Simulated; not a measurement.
This input was run:

```
crystal:
  lattice:
    - [5.23117105, 2.61558553, 2.61558553]
    - [2.61558553, 5.23117105, 2.61558553]
    - [2.61558553, 2.61558553, 5.23117105]
  atoms:
    - { symbol: Fe, position: [0.0, 0.0, 0.0], spin: 5.0 }
    - { symbol: Fe, position: [0.5, 0.5, 0.5], spin: 5.0 }
    - { symbol: As, position: [0.25, 0.25, 0.25] }
    - { symbol: As, position: [0.75, 0.75, 0.75] }
  symmetry: { detect: false, time_reversal: true }
kpoints:
  mp_grid: { grid: [6, 6, 6], shift: [0, 0, 0] }
  band_path:
    path:
      - [0.0, 0.0, 0.0]
      - [0.5, 1.0, 0.5]
      - [0.875, 1.25, 0.875]
      - [1.125, 1.125, 0.75]
      - [0.0, 0.0, 0.0]
      - [1.0, 1.0, 1.0]
      - [1.0, 1.25, 0.75]
      - [0.5, 1.0, 0.5]
    npoints: 20
magnetization:
  spin_polarized: true
scf:
  occupations: { method: fermi_dirac, width: 0.0338 }
  lower_state_search: "off"
  max_iter: 200
hamiltonian:
  pseudopotentials: { kind: paw }
  xc: pbesol
  hubbard:
    projectors: all-electron-ortho-atomic
    sites: [{ species: Fe, l: d, u_eff: 6.78 }]
basis:
  ecutwfc: 420
  fft_grid_basis: typed
output:
  forces: true
  stress: true
  eigenvalues: true
  bader: true
  populations: true
  elf: true
  write_potential: true
  volumetric_format: npy
  dos:
    e_range: [-12, 8]
    de: 0.05
    projected: { site_lists: { As: [As], Fe: [Fe] } }
checkpoint:
  read: saved_state
```

Command:
```bash
dft run input.yaml --threads 1 --pin off --max-ram 2560MiB --backend cpu --events-out ev --progress --plain --runs-dir out
```

Predict the main features of the band structure and density of states. The path is Γ–X–U–K–Γ–L–W–X.

A metal: 4 spin-up and 3 spin-down bands cross the Fermi level along this path. Bands cross the Fermi level on Γ–X, U–K, K–Γ, Γ–L, L–W and W–X, and not on X–U. At U the nearest levels lie 0.35 eV below and 0.81 eV above the Fermi level. The density of states at the Fermi level is about 1.3 per eV and cell (mean within 0.25 eV), or 0.33 per atom.

The structure was built from a prototype or by substitution, so it need not be a known phase.

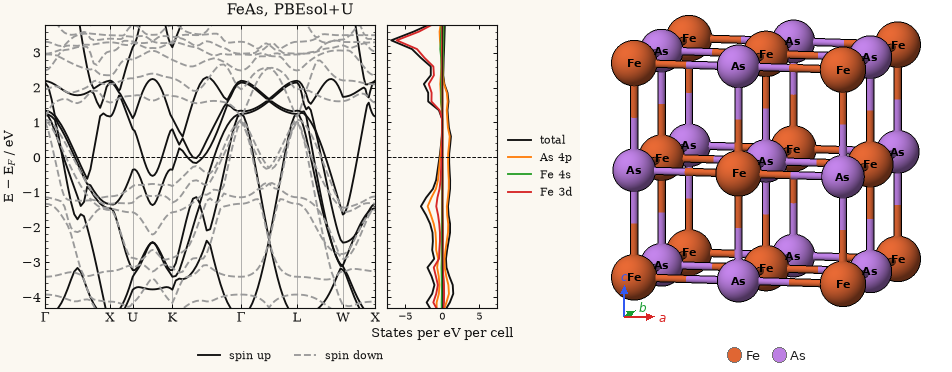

Band structure and density of states, beside the structure. Energies are counted from the Fermi level. The path runs straight from each named point to the next. The partial curves are projected on Löwdin-orthogonalised atomic shells. Spin-down states are drawn negative.

Run time: the calculation behind this (4 atoms in its input) took 6.5 min (wall time) on one thread of Arm Neoverse V1, with a peak memory of 1.1 GiB. The host was shared with other jobs. The program was a development build.
